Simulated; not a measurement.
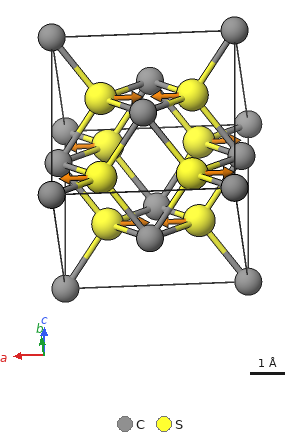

One vibrational mode of crystalline CS$_{2}$ (a generated structure) at a fixed volume at the zone centre. The orange arrows give the relative displacements of the atoms. A ball-and-stick model of the conventional cell (4 times the calculation's cell), seen from a free direction. Lengths and directions refer to the drawn axes.

All numbers below come from an electronic-structure code, DFT PBEsol, scalar-relativistic, plane waves, PAW. Settings: plane-wave cutoff 420 eV; k-point mesh 14 × 14 × 14; occupations fermi dirac; smearing width 0.15 eV; no spin polarisation.

The frequencies depend somewhat on the k-mesh and the smearing.

### What mode is this, and where does it lie in the spectrum?

This is the T₂g mode (triply degenerate; one member of the set is drawn) at 108 cm⁻¹, the highest optical level (1 lower level is imaginary, so the structure is unstable), Raman-active by symmetry. The C atoms stay at rest; atoms of one kind move against one another, with no net shift of their sublattice.

Time and hardware: the PBEsol phonon run behind this took 60 s of wall time on one thread (processor not recorded). Command: `dft run input.yaml --threads 1 --pin off --max-ram 1228MiB --backend cpu --events-out ev --progress --plain --runs-dir out`. The program was a development build.
